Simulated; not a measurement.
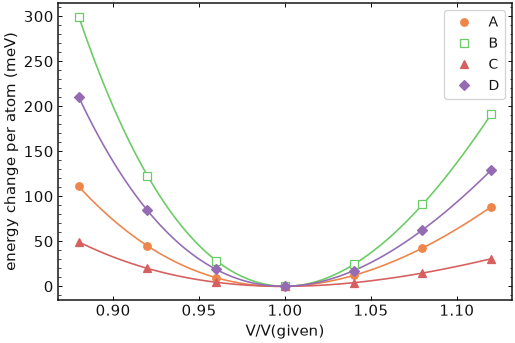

Plotted: energy change per atom against V/V(given), with one curve for each element, for Ga, Hf, Pt and Re (all in space group Im-3m (No. 229)). The labels are replaced by letters.

How it was computed, with an electronic-structure code: plane-wave DFT, scalar-relativistic PAW made under PBE with cores redone for the functional, no dispersion; the given relaxed cell is scaled uniformly, energy at zero smearing counts from the unscaled cell, pressure at the given Fermi-Dirac smearing is positive in compression. Level: revPBE, no spin polarisation.

```tsv
setting	value
wave cutoff	420 eV
smearing width	0.1 eV
```

Which letter stands for which compound?

Answer. A: Hf; B: Re; C: Ga; D: Pt.

Timing: 28 timed runs behind this (revPBE equation of state) needed 0.71 to 1.9 s of wall time each (median 0.92 s), on 2 threads of various Arm Neoverse and Intel Xeon processors. The hosts were shared, and the program was a development build.
